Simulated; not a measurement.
**Wannier-function calculation, with input and output: SnS2**

SnS2 (P-3m1, 3 atoms in the cell), computed with maximally localised Wannier functions of PBE bands, plane waves, PAW, no spin polarisation.

The structure was built on a prototype by a generator. The geometry comes from this level: r2scan-rvv10. It belongs to a series of runs on one base structure; here: cation s and anion p, disentangled.

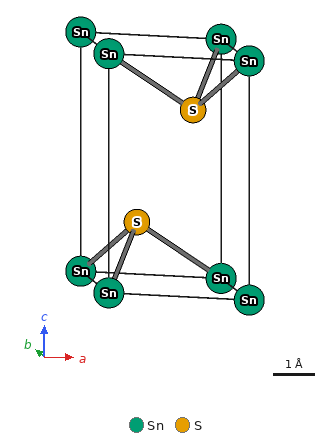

Figure 1. The input geometry (ball-and-stick view of the cell of the calculation, seen slightly off an axis). An atom can appear more than once, as a periodic image. Near neighbours in the periodic cell (some may lie outside the picture): Sn has 6 S at 2.57 Å; S has 3 Sn at 2.57 Å.

Input
```yaml
crystal:
  lattice:
    - [3.6607548072, 0.0, 0.0]
    - [-1.8303774036, 3.17030666, 0.0]
    - [0.0, 0.0, 5.9617808626]
  atoms:
    - { symbol: Sn, position: [0.0, 0.0, 0.0] }
    - { symbol: S, position: [0.3333333333, 0.6666666667, 0.2455905356] }
    - { symbol: S, position: [0.6666666667, 0.3333333333, 0.7544094644] }
kpoints:
  mp_grid: { grid: [6, 6, 4] }
  band_path:
    path:
      - [[0.0, 0.0, 0.0], [0.5, 3.73663294318e-17, 1.284548245487e-33], [0.3333333333333, 0.3333333333333, 9.522702255548e-19], [0.0, 0.0, 0.0], [-1.295485499702e-35, 1.34348744322e-35, 0.5], [0.5, 3.763939515544e-17, 0.5], [0.3333333333333, 0.3333333333333, 0.5], [-1.295485499702e-35, 1.34348744322e-35, 0.5]]
      - [[0.5, 3.763939515544e-17, 0.5], [0.5, 3.73663294318e-17, 1.284548245487e-33]]
      - [[0.3333333333333, 0.3333333333333, 0.5], [0.3333333333333, 0.3333333333333, 9.522702255548e-19]]
    npoints: 10
hamiltonian:
  xc: pbe
scf:
  occupations: { method: fixed }
  n_extra_bands: 7
output:
  forces: false
  stress: false
  eigenvalues: true
  wannier:
    kmesh: [6, 6, 4]
    projections: [{ species: Sn, l: s, shell: 5 }, { species: S, l: p, shell: 3 }]
    minimise: true
    write_hr: true
    conv_tol: 1.0e-08
    max_iter: 3000
    disentanglement: { window: [-3.77, 19.73], frozen_window: [-0.77, 8.53] }
```

File wannier.win
```
! dft wannier90 interface
! projections by site (counted from 0) and shell: 0 5S, 1 3P, 2 3P
! states of the run's bands (counted from 1): 1-27
num_bands = 27
num_wann  = 7
num_iter  = 2000
conv_tol = 1e-8
conv_window = 5
dis_win_min = -3.77
dis_win_max = 19.73
dis_froz_min = -0.77
dis_froz_max = 8.53
dis_num_iter = 10000
guiding_centres = true
write_hr = true

begin unit_cell_cart
Ang
       3.6607548071646634                      0.0                      0.0
      -1.8303774035823317       3.1703066600306022                      0.0
                      0.0                      0.0             5.9617808626
end unit_cell_cart

begin atoms_frac
Sn                       0.0                      0.0                      0.0
S         0.3333333333333333       0.6666666666666666             0.2455905356
S         0.6666666666666666       0.3333333333333333             0.7544094644
end atoms_frac

mp_grid = 6 6 4
```

Launched with:
```bash
dft run input.yaml --threads 4 --pin off --max-ram 3686MiB --backend cpu --events-out ev --progress --plain --runs-dir out
```

Log
```
scf.n_extra_bands = 7 over 13 filled bands (N_el = 26.0): the run solves 20 bands
Engine: dft, x86_64-unknown-linux-gnu
Pseudopotentials: kind: paw
Pseudopotential: Sn, paw, valence charge 14, recommended cutoff 420 eV (normal), Sn.paw
Pseudopotential: S, paw, valence charge 6, recommended cutoff 420 eV (normal), S.paw
Functional definition: PBE
  parameter kappa = 0.804
  parameter beta = 0.06672455060314922
  exchange = pbe_x(kappa = kappa, mu = beta*pi^2/3)
  correlation = pbe_c(beta = beta)
Crystal: 3 atoms, lattice volume = 69.191 Å³
Basis set: ecut = 420 eV, 1327 PW (Γ)
Bands: 20, of which v1, the nominal top of the filled ones, is band 13 counted from 1 (12 counted from 0)
Symmetry: 12 space group operations
Space group: P-3m1 (ITA 164), of the structure as read, at distance tolerance 4.1e-5 Å
k-points: 24 of 144
Non-local potential: Sn, projectors of the file, l = 0: 2, l = 1: 2, l = 2: 2, l = 3: 2
Non-local potential: S, projectors of the file, l = 0: 2, l = 1: 2, l = 2: 2
PAW form: soft (Blöchl's): semilocal exchange-correlation on the pseudo side does not see the compensation charge
PAW one-centre angular grid: Sn, 590 points (default); XC on 64 Gauss nodes
PAW one-centre angular grid: S, 110 points (default); XC on 64 Gauss nodes
Initial density: superposition of atomic densities (neutral atoms: chi_scale 0, normalization atom), corrected by the library's trained network
Initial wavefunctions: pseudopotential atomic-orbital guess
Functional: x = pbe(κ = 0.804, μ = 0.2195149727645171), c = pbe(β = 0.06672455060314922)
SCF iter   1: F=—  HF=-7829.425492 eV  |F-HF|=—  |Δ(HF+E_count)|=         —  Δρ=1.11e-3  dr2=4.23e-4  ethr=1.77e-3  ⟨swp⟩=5.0  Hψ=2127  notcnv=0  defer=115
preconditioner: auto → Resta (q_TF=auto, 2.318 Å⁻¹)  ε∞=2.6  [insulator: Δε(μ)=1.499 eV  Ē_g=17.731 eV  n_scr=22 (ndim 8)  ℏωp=22.8 eV  f_vac=0.027  ε∞_Penn≈2.6]
SCF iter   2: F=—  HF=-7829.424781 eV  |F-HF|=—  |Δ(HF+E_count)|=   7.11e-4  Δρ=6.05e-4  dr2=2.33e-4  ethr=1.63e-6  ⟨swp⟩=2.0  Hψ=1035  notcnv=0  defer=117
SCF iter   3: F=—  HF=-7829.424916 eV  |F-HF|=—  |Δ(HF+E_count)|=   1.36e-4  Δρ=3.05e-4  dr2=4.23e-5  ethr=8.95e-7  ⟨swp⟩=2.0  Hψ=789  notcnv=0  defer=117
SCF iter   4: F=—  HF=-7829.424912 eV  |F-HF|=—  |Δ(HF+E_count)|=   4.08e-6  Δρ=1.41e-4  dr2=1.06e-5  ethr=1.63e-7  ⟨swp⟩=2.0  Hψ=739  notcnv=0  defer=113
SCF iter   5: F=—  HF=-7829.424908 eV  |F-HF|=—  |Δ(HF+E_count)|=   4.06e-6  Δρ=1.78e-5  dr2=1.97e-7  ethr=4.08e-8  ⟨swp⟩=2.0  Hψ=735  notcnv=0  defer=115
SCF iter   6: F=-7829.424908 eV  HF=-7829.424908 eV  |F-HF|=4.52e-10  |Δ(HF+E_count)|=   2.19e-8  Δρ=1.65e-6  dr2=2.88e-9  ethr=3.85e-10  ⟨swp⟩=8.8  Hψ=2454  notcnv=0
SCF 1 converged in 6 iterations: F = -7829.424908 eV  dr2 = 2.88e-9
  greatest PAW one-centre occupation: 0.993 electrons in one spin orbital (limit 2), on the Sn atom at site 0 (counted from 0), in its partial waves of l = 2
NSCF: frozen V_eff on 93 k-points
NSCF: frozen V_eff on 27 k-points
the Wannier pass solved 27 of the 144 points of its mesh, and has the states at the others by symmetry: states obtained by the crystal's operations at points that were solved too leave a residual of 3.02e-13 eV (read by the count's bands and the next), within 1.11e-5 eV
NSCF: frozen V_eff on 27 k-points
the Wannier pass solved 27 of the 144 points of its mesh, and has the states at the others by symmetry: states obtained by the crystal's operations at points that were solved too leave a residual of 3.55e-13 eV (read by the count's bands and the next), within 1.11e-5 eV
NSCF: frozen V_eff on 27 k-points
the Wannier pass solved 27 of the 144 points of its mesh, and has the states at the others by symmetry: states obtained by the crystal's operations at points that were solved too leave a residual of 3.35e-13 eV (read by the count's bands and the next), within 1.11e-5 eV
SCF converged after 6 iterations
Free energy (F): -7829.424908 eV
Harris-Foulkes:  -7829.424908 eV  (|F-HF|=4.52e-10)
Internal energy: -7829.424908 eV  (E = F + TS)
E sigma→0 (E₀):  -7829.424908 eV
Fermi energy:    6.234928 eV
--- Per-component energies (eV) ---
  E_band       = -124.984900
  E_kinetic    = 401.131621
  E_local      = -1635.041499  (includes V_loc(G=0)·N_el)
  E_nonlocal   = 27.064920
  E_hartree    = 863.008691
  E_xc         = -574.914661
  E_vxc        = -269.033072  (∫ρ·V_xc dr)
  E_paw        = -5343.371410  (= ΣΔE_a)
  E_vpaw       = -375.122056  (= ΣTr[D̂ρ^β])
  E_aug_tail   = 0.000002  (compensation charges beyond the density's cutoff)
  E_ewald      = -1567.302573
  E_smearing   = -0.000000  (= −TS)
  E_closure    = -0.000000  (closes the sum)
  Σ components = -7829.424908   (vs F -7829.424908, Δ=0.00e0)
--- Band table (eV; the first three rows and the last of 24) ---
  k-point 0: bands = ["-14.6676", "-14.6676", "-14.6262", "-14.5993", "-14.5993", "-7.4861", "-5.4632", "0.7537", "5.6090", "5.6090", "5.9041", "5.9041", "6.2349", "8.1790", "9.8937", "11.6542", "11.6542", "15.1072", "15.6972", "15.6972"]
  k-point 1: bands = ["-14.6676", "-14.6676", "-14.6261", "-14.5993", "-14.5993", "-7.4192", "-5.6161", "1.1670", "5.3100", "5.5681", "5.5681", "5.9658", "5.9658", "8.8221", "9.9294", "11.5403", "11.5403", "15.1978", "15.4267", "15.4267"]
  k-point 2: bands = ["-14.6676", "-14.6676", "-14.6260", "-14.5993", "-14.5993", "-7.3425", "-5.7738", "1.7037", "4.4692", "5.5372", "5.5372", "6.0178", "6.0178", "9.2604", "9.9594", "11.4327", "11.4327", "15.1477", "15.2148", "15.2148"]
  k-point 23: bands = ["-14.6906", "-14.6906", "-14.5986", "-14.5986", "-14.5755", "-5.0254", "-5.0254", "-0.8214", "2.2730", "2.2730", "2.7593", "5.9005", "5.9005", "9.2863", "11.7121", "11.7121", "13.3967", "14.8767", "15.7189", "15.8184"]
Wannier search: line search 1 of at most 3000: gauge-dependent spread (as the search counts it) 0.5309635 Å², largest recent change 3.9e-1 Å² and fall left 2.2e-4 Å² against conv_tol 1.0e-8 Å², 0 stops escaped
```

File wannier.spreads.toml
```
omega_i_ang2 = 15.272980909593144
omega_d_ang2 = 0.0157122056949755
omega_od_ang2 = 0.5140447910398508
omega_total_ang2 = 15.802737906327971
least_projectability = 0.3201442633992291
b_vectors_match_mmn = true
n_iter = 36
converged = true
rejected_fitted_steps = 0
dis_converged = true
dis_n_iter = 72
dis_n_moved = 0
dis_level_miss = 0.006109286169097875

[[wannier]]
r = [1.8391582780730402, 1.051698386042884, 4.565235581487566]
spread = 2.0563675621466118

[[wannier]]
r = [-0.008781412149198102, 2.11860827130358, 1.3965450889873852]
spread = 2.056367832896309

[[wannier]]
r = [-0.03197880070271291, 2.0459082099731183, 1.2691843149743796]
spread = 2.1358126819792416

[[wannier]]
r = [1.8623549786552454, 1.1243992078276281, 4.692596575513762]
spread = 2.135812732493939

[[wannier]]
r = [0.04257384722969837, 2.1750495408834576, 1.2691841065764553]
spread = 2.1358130304135416

[[wannier]]
r = [1.7878053708212505, 0.9952564506030119, 4.692596899156774]
spread = 2.135813143211049

[[wannier]]
r = [-0.0000000008752686650956173, -0.000000024838331283069858, 0.000000009815001056507532]
spread = 3.146750923187334

[[curvature_check]]
after_line_search = 10
omega_tilde_before_ang2 = 0.5299547916160233
krylov_steps = 28
lowest_ritz_value_ang2 = -0.002982477308815616
residual_ang2 = 3.156164647127748e-17
settled = true
first_negative_step = 4
curvature_along_ang2 = -0.0029119653783678968
angle_rad = 0.18634430978103805
omega_tilde_after_ang2 = 0.5298927551566565
outcome = "escaped"

[[curvature_check]]
after_line_search = 36
omega_tilde_before_ang2 = 0.5297569967348263
krylov_steps = 21
lowest_ritz_value_ang2 = 0.0030597266453944883
residual_ang2 = 4.0584993418620066e-11
settled = true
outcome = "no-negative-curvature"
```

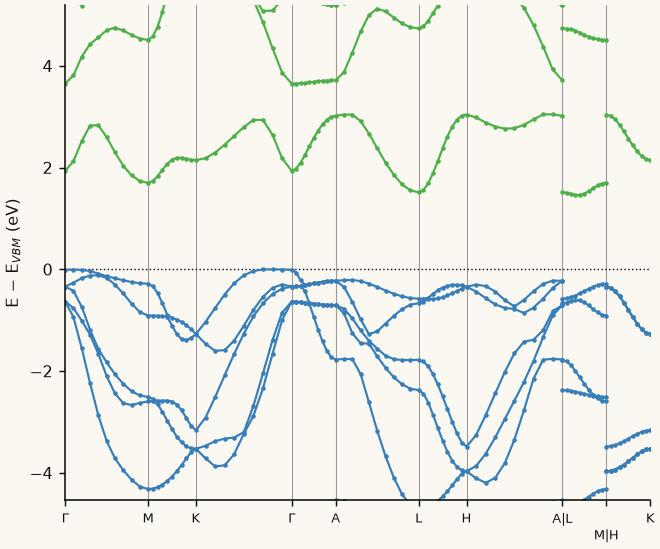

Figure 2. Band structure along Γ–M–K–Γ–A–L–H–A|L–M|H–K, with energies from the valence-band top. There is a gap of 1.46 eV on this path, indirect, from between K and Γ to between L and M.

Key numbers

- outcome: converged
- space group (tolerance 0.01 Å): P-3m1 (164)
- electrons treated: 26
- free energy: −7829.4249 eV
- total spread of the Wannier functions: 15.803 Å²
- Fermi energy: 6.235 eV
- gap on the k-point mesh: 1.50 eV
- hardware: 4 threads of AMD EPYC (Zen 3), 32 GiB of memory available, shared host
- wall time: 9.3 s (CPU time 32 s)
- peak memory: 0.47 GiB
